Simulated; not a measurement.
## KAuN$_{4}$O$_{12}$: geometry relaxation (part 3 of 3)

The same run, continued: KAuN$_{4}$O$_{12}$ (P2₁/c, 36 atoms in the cell); DFT, PBE, plane-wave PAW, default files, scalar-relativistic, no spin polarisation; cutoff 420 eV, 3×3×3 k-mesh, Fermi–Dirac smearing of 0.02 eV. Its volume is 1.03 times that of the source entry. It belongs to a series of runs on one base structure; here: volume scaled by 1.03, ions relaxed.

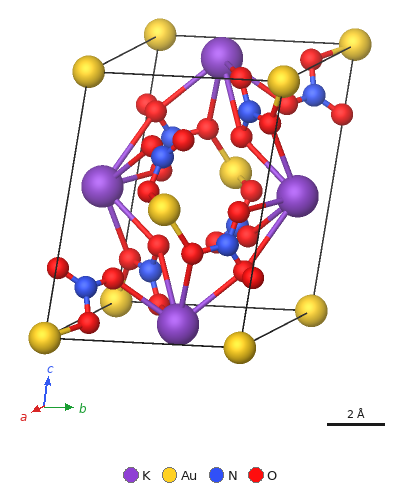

The geometry at step 4 of the log (ball-and-stick view of the cell of the calculation, seen slightly off an axis).

Output, continued:
```
--- Relaxed structure (6 steps of the walk, 5 accepted, 0 SCFs on fresh bases) ---
  F+E_penalty+E_count = -46022.40294329 eV   max|allowed force component| = 1.726e-2 eV/Å
  atoms:
    - { symbol: K, position: [0.5, 5.346141574226643e-20, 0.5] }
    - { symbol: K, position: [0.5, 0.5, 1.3834712097051215e-21] }
    - { symbol: Au, position: [2.077421754141407e-20, 5.346141574226643e-20, 1.3834712097051215e-21] }
    - { symbol: Au, position: [0.0, 0.5, 0.5] }
    - { symbol: N, position: [0.6961992329549938, 0.7512472349641119, 0.8348018806707403] }
    - { symbol: N, position: [0.30380076704500647, 0.2512472349641117, 0.6651981193292597] }
    - { symbol: N, position: [0.3038007670450065, 0.24875276503588825, 0.1651981193292597] }
    - { symbol: N, position: [0.6961992329549934, 0.7487527650358881, 0.33480188067074024] }
    - { symbol: N, position: [0.8286585945431361, 0.10880093171105945, 0.1704984211655087] }
    - { symbol: N, position: [0.171341405456864, 0.6088009317110595, 0.32950157883449127] }
    - { symbol: N, position: [0.17134140545686405, 0.8911990682889405, 0.8295015788344913] }
    - { symbol: N, position: [0.828658594543136, 0.3911990682889405, 0.6704984211655087] }
    - { symbol: O, position: [0.9270262837255976, 0.9831764586789515, 0.25158357991065594] }
    - { symbol: O, position: [0.07297371627440248, 0.4831764586789515, 0.248416420089344] }
    - { symbol: O, position: [0.07297371627440263, 0.01682354132104851, 0.7484164200893441] }
    - { symbol: O, position: [0.9270262837255976, 0.5168235413210486, 0.7515835799106559] }
    - { symbol: O, position: [0.7814698185612612, 0.8932841997102782, 0.808361159923989] }
    - { symbol: O, position: [0.2185301814387389, 0.39328419971027806, 0.691638840076011] }
    - { symbol: O, position: [0.21853018143873879, 0.10671580028972183, 0.1916388400760108] }
    - { symbol: O, position: [0.7814698185612612, 0.6067158002897217, 0.30836115992398916] }
    - { symbol: O, position: [0.7255250608687326, 0.20558274227570825, 0.19310089751997467] }
    - { symbol: O, position: [0.2744749391312674, 0.7055827422757082, 0.3068991024800254] }
    - { symbol: O, position: [0.27447493913126736, 0.7944172577242917, 0.8068991024800254] }
    - { symbol: O, position: [0.7255250608687327, 0.2944172577242918, 0.6931008975199746] }
    - { symbol: O, position: [0.8264432466201668, 0.15203981187018806, 0.03869296361744241] }
    - { symbol: O, position: [0.17355675337983312, 0.6520398118701881, 0.46130703638255754] }
    - { symbol: O, position: [0.17355675337983312, 0.8479601881298119, 0.9613070363825574] }
    - { symbol: O, position: [0.8264432466201668, 0.347960188129812, 0.5386929636174425] }
    - { symbol: O, position: [0.7559763500025989, 0.7001027130540999, 0.9675155612580618] }
    - { symbol: O, position: [0.24402364999740134, 0.2001027130541, 0.5324844387419382] }
    - { symbol: O, position: [0.2440236499974013, 0.29989728694589984, 0.03248443874193824] }
    - { symbol: O, position: [0.7559763500025988, 0.7998972869459, 0.4675155612580618] }
    - { symbol: O, position: [0.5634926386191625, 0.6883934964957628, 0.7187245556020783] }
    - { symbol: O, position: [0.43650736138083757, 0.1883934964957629, 0.7812754443979217] }
    - { symbol: O, position: [0.43650736138083757, 0.3116065035042372, 0.28127544439792174] }
    - { symbol: O, position: [0.5634926386191625, 0.8116065035042371, 0.21872455560207832] }
--- Löwdin populations: 36 sites ---
  site symbol       q [e]
     0      K      8.2143
     1      K      8.2143
     2     Au     17.7095
     3     Au     17.7095
     4      N      4.1847
     5      N      4.1847
     6      N      4.1847
     7      N      4.1847
     8      N      4.1823
     9      N      4.1823
    10      N      4.1823
    11      N      4.1823
    12      O      6.3248
    13      O      6.3248
    14      O      6.3248
    15      O      6.3248
    16      O      6.4133
    17      O      6.4133
    18      O      6.4133
    19      O      6.4133
    20      O      6.3335
    21      O      6.3335
    22      O      6.3335
    23      O      6.3335
    24      O      6.4049
    25      O      6.4049
    26      O      6.4049
    27      O      6.4049
    28      O      6.3467
    29      O      6.3467
    30      O      6.3467
    31      O      6.3467
    32      O      6.3106
    33      O      6.3106
    34      O      6.3106
    35      O      6.3106
  spilling = 0.008956 (of n_electrons = 240.000000)
```

File populations.tsv:
```
# site	symbol	l	j	q
# orbitals = lowdin
# n_electrons = 240.000000
# spilling = 0.008956
0	K	0_3S	-	1.999096
0	K	0_4S	-	0.218820
0	K	1_3P	-	5.996398
1	K	0_3S	-	1.999096
1	K	0_4S	-	0.218820
1	K	1_3P	-	5.996398
2	Au	0_5S	-	1.994839
2	Au	0_6S	-	0.675336
2	Au	1_5P	-	5.996677
2	Au	2_5D	-	9.042600
3	Au	0_5S	-	1.994839
3	Au	0_6S	-	0.675336
3	Au	1_5P	-	5.996677
3	Au	2_5D	-	9.042600
4	N	0_2S	-	1.039460
4	N	1_2P	-	3.145224
5	N	0_2S	-	1.039460
5	N	1_2P	-	3.145224
6	N	0_2S	-	1.039460
6	N	1_2P	-	3.145224
7	N	0_2S	-	1.039460
7	N	1_2P	-	3.145224
8	N	0_2S	-	1.038609
8	N	1_2P	-	3.143672
9	N	0_2S	-	1.038609
9	N	1_2P	-	3.143672
10	N	0_2S	-	1.038609
10	N	1_2P	-	3.143672
11	N	0_2S	-	1.038609
11	N	1_2P	-	3.143672
12	O	0_2S	-	1.752699
12	O	1_2P	-	4.572131
13	O	0_2S	-	1.752699
13	O	1_2P	-	4.572131
14	O	0_2S	-	1.752699
14	O	1_2P	-	4.572131
15	O	0_2S	-	1.752699
15	O	1_2P	-	4.572131
16	O	0_2S	-	1.786148
16	O	1_2P	-	4.627105
17	O	0_2S	-	1.786148
17	O	1_2P	-	4.627105
18	O	0_2S	-	1.786148
18	O	1_2P	-	4.627105
19	O	0_2S	-	1.786148
19	O	1_2P	-	4.627105
20	O	0_2S	-	1.747382
20	O	1_2P	-	4.586101
21	O	0_2S	-	1.747382
21	O	1_2P	-	4.586101
22	O	0_2S	-	1.747382
22	O	1_2P	-	4.586101
23	O	0_2S	-	1.747382
23	O	1_2P	-	4.586101
24	O	0_2S	-	1.797495
24	O	1_2P	-	4.607439
25	O	0_2S	-	1.797495
25	O	1_2P	-	4.607439
26	O	0_2S	-	1.797495
26	O	1_2P	-	4.607439
27	O	0_2S	-	1.797495
27	O	1_2P	-	4.607439
28	O	0_2S	-	1.747070
28	O	1_2P	-	4.599632
29	O	0_2S	-	1.747070
29	O	1_2P	-	4.599632
30	O	0_2S	-	1.747070
30	O	1_2P	-	4.599632
31	O	0_2S	-	1.747070
31	O	1_2P	-	4.599632
32	O	0_2S	-	1.747446
32	O	1_2P	-	4.563135
33	O	0_2S	-	1.747446
33	O	1_2P	-	4.563135
34	O	0_2S	-	1.747446
34	O	1_2P	-	4.563135
35	O	0_2S	-	1.747446
35	O	1_2P	-	4.563135
```

Trajectory as extended XYZ (Å, eV, eV/Å), 6 frames, from step=1 to step=6:
```
36
Lattice="8.4644 0.0000 0.0000 0.0000 7.2107 0.0000 -5.1948 0.0000 8.7076" Properties=species:S:1:pos:R:3:forces:R:3 step=1 energy=-46022.27160
K     1.6348    0.0000    4.3538    0.0000   0.0000   0.0000
K     4.2322    3.6053    0.0000    0.0000   0.0000   0.0000
Au    0.0000    0.0000    0.0000    0.0000   0.0000   0.0000
Au   -2.5974    3.6053    4.3538    0.0000   0.0000   0.0000
N     1.5559    5.3910    7.2652   -0.1391  -0.1934   0.0507
N    -0.8837    1.7857    5.7962    0.1391  -0.1934  -0.0507
N     1.7137    1.8197    1.4424    0.1391   0.1934  -0.0507
N     4.1532    5.4250    2.9114   -0.1391   0.1934   0.0507
N     6.1169    0.7793    1.5130   -0.1017  -0.0990   0.2295
N    -0.2499    4.3847    2.8407    0.1017  -0.0990  -0.2295
N    -2.8473    6.4314    7.1945    0.1017   0.0990  -0.2295
N     3.5195    2.8260    5.8668   -0.1017   0.0990   0.2295
O     6.5435    7.0762    2.2205   -0.2916   0.6547  -0.5134
O    -0.6766    3.4709    2.1333    0.2916   0.6547   0.5134
O    -3.2739    0.1344    6.4871    0.2916  -0.6547   0.5134
O     3.9461    3.7398    6.5743   -0.2916  -0.6547  -0.5134
O     2.4069    6.4359    7.0249   -0.2172  -0.2869   0.2517
O    -1.7347    2.8306    6.0365    0.2172  -0.2869  -0.2517
O     0.8627    0.7748    1.6827    0.2172   0.2869  -0.2517
O     5.0043    4.3801    2.6711   -0.2172   0.2869   0.2517
O     5.1145    1.4780    1.7224    0.6877  -0.4538  -0.1693
O     0.7525    5.0833    2.6314   -0.6877  -0.4538   0.1693
O    -1.8449    5.7327    6.9852   -0.6877   0.4538   0.1693
O     2.5171    2.1274    6.0762    0.6877   0.4538  -0.1693
O     6.7768    1.1002    0.3496   -0.0559  -0.2237   0.3657
O    -0.9099    4.7056    4.0042    0.0559  -0.2237  -0.3657
O    -3.5072    6.1105    8.3580    0.0559   0.2237  -0.3657
O     4.1794    2.5051    4.7034   -0.0559   0.2237   0.3657
O     1.3823    5.0232    8.4354    0.1060   0.2563  -0.7960
O    -0.7101    1.4178    4.6259   -0.1060   0.2563   0.7960
O     1.8873    2.1875    0.2722   -0.1060  -0.2563   0.7960
O     3.9797    5.7929    4.0816    0.1060  -0.2563  -0.7960
O     1.0342    4.9187    6.2497    0.3654   0.3593   0.6973
O    -0.3620    1.3134    6.8117   -0.3654   0.3593  -0.6973
O     2.2354    2.2920    2.4579   -0.3654  -0.3593  -0.6973
O     3.6316    5.8973    1.8959    0.3654  -0.3593   0.6973
36
Lattice="8.4644 0.0000 0.0000 0.0000 7.2107 0.0000 -5.1948 0.0000 8.7076" Properties=species:S:1:pos:R:3:forces:R:3 step=2 energy=-46022.38429
K     1.6348    0.0000    4.3538    0.0000   0.0000   0.0000
K     4.2322    3.6053    0.0000    0.0000   0.0000   0.0000
Au    0.0000    0.0000    0.0000    0.0000   0.0000   0.0000
Au   -2.5974    3.6053    4.3538    0.0000   0.0000   0.0000
N     1.5615    5.4126    7.2725   -0.1549   0.0510   0.0043
N    -0.8893    1.8072    5.7889    0.1549   0.0510  -0.0043
N     1.7081    1.7981    1.4351    0.1549  -0.0510  -0.0043
N     4.1589    5.4035    2.9187   -0.1549  -0.0510   0.0043
N     6.1360    0.7825    1.4926   -0.0604   0.0407   0.0728
N    -0.2690    4.3878    2.8612    0.0604   0.0407  -0.0728
N    -2.8664    6.4282    7.2150    0.0604  -0.0407  -0.0728
N     3.5386    2.8229    5.8464   -0.0604  -0.0407   0.0728
O     6.5603    7.0870    2.1967   -0.1103   0.2012  -0.1719
O    -0.6933    3.4817    2.1571    0.1103   0.2012   0.1719
O    -3.2907    0.1237    6.5109    0.1103  -0.2012   0.1719
O     3.9629    3.7290    6.5505   -0.1103  -0.2012  -0.1719
O     2.4120    6.4496    7.0333   -0.0762  -0.1785   0.0908
O    -1.7398    2.8443    6.0281    0.0762  -0.1785  -0.0908
O     0.8576    0.7611    1.6743    0.0762   0.1785  -0.0908
O     5.0094    4.3664    2.6795   -0.0762   0.1785   0.0908
O     5.1419    1.4792    1.7006    0.2262  -0.1724  -0.0675
O     0.7251    5.0846    2.6532   -0.2262  -0.1724   0.0675
O    -1.8723    5.7314    7.0070   -0.2262   0.1724   0.0675
O     2.5445    2.1261    6.0544    0.2262   0.1724  -0.0675
O     6.7928    1.1014    0.3348   -0.0351  -0.1002   0.1727
O    -0.9258    4.7068    4.0190    0.0351  -0.1002  -0.1727
O    -3.5232    6.1093    8.3727    0.0351   0.1002  -0.1727
O     4.1954    2.5039    4.6886   -0.0351   0.1002   0.1727
O     1.3793    5.0532    8.4355    0.0703   0.0415  -0.2826
O    -0.7071    1.4479    4.6259   -0.0703   0.0415   0.2826
O     1.8903    2.1575    0.2721   -0.0703  -0.0415   0.2826
O     3.9767    5.7628    4.0817    0.0703  -0.0415  -0.2826
O     1.0341    4.9532    6.2638    0.1611   0.0769   0.2246
O    -0.3619    1.3479    6.7975   -0.1611   0.0769  -0.2246
O     2.2355    2.2575    2.4437   -0.1611  -0.0769  -0.2246
O     3.6315    5.8628    1.9101    0.1611  -0.0769   0.2246
36
Lattice="8.4644 0.0000 0.0000 0.0000 7.2107 0.0000 -5.1948 0.0000 8.7076" Properties=species:S:1:pos:R:3:forces:R:3 step=3 energy=-46022.32240 accepted=F
K     1.6348    0.0000    4.3538    0.0000   0.0000   0.0000
K     4.2322    3.6053    0.0000    0.0000   0.0000   0.0000
Au    0.0000    0.0000    0.0000    0.0000   0.0000   0.0000
Au   -2.5974    3.6053    4.3538    0.0000   0.0000   0.0000
N     1.5279    5.4468    7.2770    0.7188  -0.5369  -0.1086
N    -0.8557    1.8414    5.7843   -0.7188  -0.5369   0.1086
N     1.7416    1.7639    1.4305   -0.7188   0.5369   0.1086
N     4.1253    5.3693    2.9233    0.7188   0.5369  -0.1086
N     6.1386    0.7878    1.4841   -0.1120  -0.0982  -0.1704
N    -0.2716    4.3931    2.8697    0.1120  -0.0982   0.1704
N    -2.8690    6.4229    7.2235    0.1120   0.0982   0.1704
N     3.5412    2.8176    5.8379   -0.1120   0.0982  -0.1704
O     6.5468    7.0888    2.1829    0.1012  -0.0645   0.1304
O    -0.6799    3.4834    2.1709   -0.1012  -0.0645  -0.1304
O    -3.2773    0.1219    6.5247   -0.1012   0.0645  -0.1304
O     3.9495    3.7273    6.5367    0.1012   0.0645   0.1304
O     2.4131    6.4491    7.0411   -0.1872   0.1431  -0.0126
O    -1.7409    2.8438    6.0202    0.1872   0.1431   0.0126
O     0.8565    0.7616    1.6665    0.1872  -0.1431   0.0126
O     5.0104    4.3669    2.6873   -0.1872  -0.1431  -0.0126
O     5.1421    1.4750    1.6760   -0.0716   0.1256   0.0490
O     0.7248    5.0804    2.6778    0.0716   0.1256  -0.0490
O    -1.8725    5.7357    7.0316    0.0716  -0.1256  -0.0490
O     2.5447    2.1303    6.0298   -0.0716  -0.1256   0.0490
O     6.7988    1.0978    0.3320    0.0270   0.0573   0.0267
O    -0.9319    4.7032    4.0217   -0.0270   0.0573  -0.0267
O    -3.5292    6.1129    8.3755   -0.0270  -0.0573  -0.0267
O     4.2014    2.5075    4.6858    0.0270  -0.0573   0.0267
O     1.3754    5.0554    8.4283   -0.2630   0.1670   0.1396
O    -0.7032    1.4501    4.6330    0.2630   0.1670  -0.1396
O     1.8942    2.1553    0.2792    0.2630  -0.1670  -0.1396
O     3.9728    5.7606    4.0746   -0.2630  -0.1670   0.1396
O     1.0426    4.9623    6.2651   -0.2860   0.1760  -0.0695
O    -0.3704    1.3570    6.7963    0.2860   0.1760   0.0695
O     2.2270    2.2484    2.4425    0.2860  -0.1760   0.0695
O     3.6400    5.8537    1.9113   -0.2860  -0.1760  -0.0695
36
Lattice="8.4644 0.0000 0.0000 0.0000 7.2107 0.0000 -5.1948 0.0000 8.7076" Properties=species:S:1:pos:R:3:forces:R:3 step=4 energy=-46022.40097
K     1.6348    0.0000    4.3538    0.0000   0.0000   0.0000
K     4.2322    3.6053    0.0000    0.0000   0.0000   0.0000
Au    0.0000    0.0000    0.0000    0.0000   0.0000   0.0000
Au   -2.5974    3.6053    4.3538    0.0000   0.0000   0.0000
N     1.5598    5.4107    7.2765   -0.0506   0.0067  -0.0086
N    -0.8876    1.8054    5.7849    0.0506   0.0067   0.0086
N     1.7098    1.8000    1.4311    0.0506  -0.0067   0.0086
N     4.1572    5.4053    2.9227   -0.0506  -0.0067  -0.0086
N     6.1314    0.7913    1.4840   -0.0260   0.0115   0.0100
N    -0.2644    4.3967    2.8698    0.0260   0.0115  -0.0100
N    -2.8618    6.4194    7.2236    0.0260  -0.0115  -0.0100
N     3.5340    2.8140    5.8378   -0.0260  -0.0115   0.0100
O     6.5458    7.0988    2.1929   -0.0293   0.0529  -0.0470
O    -0.6788    3.4935    2.1609    0.0293   0.0529   0.0470
O    -3.2762    0.1119    6.5147    0.0293  -0.0529   0.0470
O     3.9484    3.7172    6.5467   -0.0293  -0.0529  -0.0470
O     2.4126    6.4411    7.0400   -0.0308  -0.0531   0.0197
O    -1.7404    2.8358    6.0214    0.0308  -0.0531  -0.0197
O     0.8570    0.7696    1.6676    0.0308   0.0531  -0.0197
O     5.0099    4.3749    2.6862   -0.0308   0.0531   0.0197
O     5.1373    1.4872    1.6784    0.0779  -0.0556  -0.0160
O     0.7297    5.0926    2.6754   -0.0779  -0.0556   0.0160
O    -1.8677    5.7235    7.0292   -0.0779   0.0556   0.0160
O     2.5399    2.1181    6.0322    0.0779   0.0556  -0.0160
O     6.7982    1.1044    0.3348   -0.0200  -0.0288   0.0516
O    -0.9312    4.7097    4.0190    0.0200  -0.0288  -0.0516
O    -3.5286    6.1063    8.3728    0.0200   0.0288  -0.0516
O     4.2008    2.5010    4.6886   -0.0200   0.0288   0.0516
O     1.3808    5.0460    8.4352    0.0170   0.0140  -0.0709
O    -0.7086    1.4407    4.6262   -0.0170   0.0140   0.0709
O     1.8888    2.1647    0.2724   -0.0170  -0.0140   0.0709
O     3.9781    5.7700    4.0814    0.0170  -0.0140  -0.0709
O     1.0364    4.9518    6.2687    0.0529   0.0309   0.0588
O    -0.3642    1.3465    6.7927   -0.0529   0.0309  -0.0588
O     2.2332    2.2589    2.4389   -0.0529  -0.0309  -0.0588
O     3.6337    5.8642    1.9149    0.0529  -0.0309   0.0588
36
Lattice="8.4644 0.0000 0.0000 0.0000 7.2107 0.0000 -5.1948 0.0000 8.7076" Properties=species:S:1:pos:R:3:forces:R:3 step=5 energy=-46022.40271
K     1.6348    0.0000    4.3538    0.0000   0.0000   0.0000
K     4.2322    3.6053    0.0000    0.0000   0.0000   0.0000
Au    0.0000    0.0000    0.0000    0.0000   0.0000   0.0000
Au   -2.5974    3.6053    4.3538    0.0000   0.0000   0.0000
N     1.5567    5.4134    7.2745   -0.0055  -0.0055  -0.0015
N    -0.8845    1.8080    5.7869    0.0055  -0.0055   0.0015
N     1.7129    1.7973    1.4331    0.0055   0.0055   0.0015
N     4.1541    5.4027    2.9207   -0.0055   0.0055  -0.0015
N     6.1280    0.7873    1.4803    0.0046   0.0218   0.0029
N    -0.2611    4.3927    2.8735   -0.0046   0.0218  -0.0029
N    -2.8584    6.4234    7.2273   -0.0046  -0.0218  -0.0029
N     3.5306    2.8180    5.8341    0.0046  -0.0218   0.0029
O     6.5403    7.0950    2.1890   -0.0024  -0.0070  -0.0035
O    -0.6733    3.4896    2.1648    0.0024  -0.0070   0.0035
O    -3.2707    0.1157    6.5186    0.0024   0.0070   0.0035
O     3.9429    3.7211    6.5428   -0.0024   0.0070  -0.0035
O     2.4119    6.4405    7.0411   -0.0074  -0.0069  -0.0025
O    -1.7397    2.8352    6.0203    0.0074  -0.0069   0.0025
O     0.8577    0.7702    1.6665    0.0074   0.0069   0.0025
O     5.0093    4.3755    2.6873   -0.0074   0.0069  -0.0025
O     5.1350    1.4832    1.6730    0.0060  -0.0119  -0.0033
O     0.7320    5.0885    2.6808   -0.0060  -0.0119   0.0033
O    -1.8654    5.7275    7.0346   -0.0060   0.0119   0.0033
O     2.5376    2.1222    6.0268    0.0060   0.0119  -0.0033
O     6.7980    1.1019    0.3350   -0.0106  -0.0084   0.0082
O    -0.9311    4.7073    4.0188    0.0106  -0.0084  -0.0082
O    -3.5285    6.1088    8.3725    0.0106   0.0084  -0.0082
O     4.2007    2.5034    4.6888   -0.0106   0.0084   0.0082
O     1.3764    5.0463    8.4313    0.0004   0.0033  -0.0018
O    -0.7042    1.4410    4.6301   -0.0004   0.0033   0.0018
O     1.8932    2.1644    0.2763   -0.0004  -0.0033   0.0018
O     3.9738    5.7697    4.0775    0.0004  -0.0033  -0.0018
O     1.0363    4.9559    6.2658    0.0091   0.0113  -0.0017
O    -0.3641    1.3505    6.7956   -0.0091   0.0113   0.0017
O     2.2333    2.2548    2.4418   -0.0091  -0.0113   0.0017
O     3.6337    5.8602    1.9120    0.0091  -0.0113  -0.0017
36
Lattice="8.4644 0.0000 0.0000 0.0000 7.2107 0.0000 -5.1948 0.0000 8.7076" Properties=species:S:1:pos:R:3:forces:R:3 step=6 energy=-46022.40294
K     1.6348    0.0000    4.3538    0.0000   0.0000   0.0000
K     4.2322    3.6053    0.0000    0.0000   0.0000   0.0000
Au    0.0000    0.0000    0.0000    0.0000   0.0000   0.0000
Au   -2.5974    3.6053    4.3538    0.0000   0.0000   0.0000
N     1.5563    5.4170    7.2691   -0.0040  -0.0038   0.0013
N    -0.8841    1.8117    5.7923    0.0040  -0.0038  -0.0013
N     1.7133    1.7937    1.4385    0.0040   0.0038  -0.0013
N     4.1537    5.3990    2.9153   -0.0040   0.0038   0.0013
N     6.1284    0.7845    1.4846    0.0068  -0.0173   0.0055
N    -0.2614    4.3899    2.8692   -0.0068  -0.0173  -0.0055
N    -2.8588    6.4262    7.2230   -0.0068   0.0173  -0.0055
N     3.5310    2.8208    5.8384    0.0068   0.0173   0.0055
O     6.5398    7.0894    2.1907    0.0046   0.0017   0.0008
O    -0.6728    3.4840    2.1631   -0.0046   0.0017  -0.0008
O    -3.2702    0.1213    6.5169   -0.0046  -0.0017  -0.0008
O     3.9424    3.7267    6.5445    0.0046  -0.0017   0.0008
O     2.4154    6.4412    7.0389   -0.0032   0.0035   0.0002
O    -1.7432    2.8359    6.0225    0.0032   0.0035  -0.0002
O     0.8542    0.7695    1.6687    0.0032  -0.0035  -0.0002
O     5.0128    4.3748    2.6851   -0.0032  -0.0035   0.0002
O     5.1380    1.4824    1.6814   -0.0072   0.0058  -0.0063
O     0.7290    5.0877    2.6723    0.0072   0.0058   0.0063
O    -1.8684    5.7283    7.0261    0.0072  -0.0058   0.0063
O     2.5406    2.1230    6.0352   -0.0072  -0.0058  -0.0063
O     6.7943    1.0963    0.3369   -0.0002   0.0064  -0.0007
O    -0.9273    4.7017    4.0169    0.0002   0.0064   0.0007
O    -3.5247    6.1144    8.3707    0.0002  -0.0064   0.0007
O     4.1969    2.5090    4.6907   -0.0002  -0.0064  -0.0007
O     1.3728    5.0482    8.4247    0.0004   0.0015  -0.0012
O    -0.7006    1.4429    4.6367   -0.0004   0.0015   0.0012
O     1.8968    2.1625    0.2829   -0.0004  -0.0015   0.0012
O     3.9702    5.7678    4.0709    0.0004  -0.0015  -0.0012
O     1.0360    4.9638    6.2584    0.0050   0.0011  -0.0010
O    -0.3638    1.3584    6.8030   -0.0050   0.0011   0.0010
O     2.2336    2.2469    2.4492   -0.0050  -0.0011   0.0010
O     3.6334    5.8522    1.9046    0.0050  -0.0011  -0.0010
```

Time and hardware: the run behind this (36 atoms in its input) took 81 s on 4 threads of AMD EPYC 7R43 (Zen 3), with a peak memory of 2.3 GiB. The command was `dft run input.yaml --threads 4 --pin off --max-ram 8192MiB --backend cpu --events-out ev --progress --plain --runs-dir out`. The host was shared, so the time is rough. The program was a development build.
